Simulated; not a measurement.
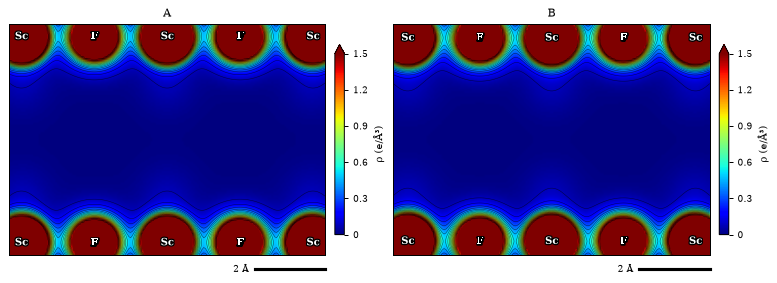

ScF3. The valence pseudo-density of two cells that differ in size, on the (101) plane of each (indices in the axes of the calculation cell), at one length scale and on one colour scale; one has 16.8 and the other 17.4 Å³ an atom.

Space group Pm-3m; started from the ReO3 prototype.

Level of theory: DFT PBE, scalar-relativistic, plane waves, PAW.

The density is the valence pseudo-density of a PAW calculation; it isn't the true density close to the nuclei.

Which is the denser cell? Describe the effect of the change.

Panel B is the smaller cell, by 4 % in volume. From the larger cell to the smaller, Sc–F goes from 2.06 to 2.03 Å, and the density at its midpoint from 0.48 to 0.51 e/Å³; the pressure goes from −3.2 to 0.0 GPa; the Kohn–Sham gap goes from 5.9 eV to 6.1 eV.

Timing: of two timed runs behind this (PBE single point; inputs of 4 atoms), the shorter took 0.85 s of wall time and the longer 7.5 s, on 4 threads of Arm Neoverse V2. The hosts were shared with other jobs. The program was a development build.
